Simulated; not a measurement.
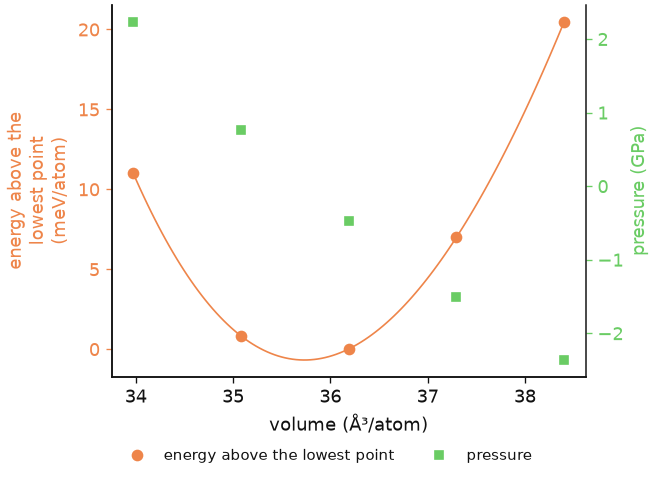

Figure. Energy above the lowest point and pressure against volume for HgTe, space group F-43m (No. 216) (one of a set of cubic test structures, which need not be the stable phase).

A third-order Birch–Murnaghan fit gives V0 = 35.73 Å³/atom, B0 = 39.1 GPa and B′ = 4.9. The energy above the lowest point is 11.0 meV/atom at volume 33.97 Å³/atom and 20.5 meV/atom at 38.40 Å³/atom; the lowest computed point is at volume 36.19 Å³/atom (0.0 meV/atom). The pressure falls from 2.236 GPa at volume 33.97 Å³/atom to −2.365 GPa at 38.40 Å³/atom, and changes sign near 35.8 Å³/atom.

Calculation (development build): equation of state of a cubic crystal from periodic Kohn-Sham density functional theory without spin, third-order Birch-Murnaghan fit to the free energies; pressure corrected for the finite basis. Level: HSE06, no spin-orbit coupling.

```csv
setting,value
structure type,zinc blende
atoms in cell,2
space group number,216
lattice centring,face-centred primitive
k mesh,4×4×4
occupation method,Fermi–Dirac
occupation width,0.1 eV
wave cutoff,690 eV
datasets,hand-made PAW
density tolerance,1e-10 eV
bands,22
density cutoff ratio,4
search for lower states,default
exchange singularity,regularized
```

Caveats: coarse k-mesh, values are not converged in k.
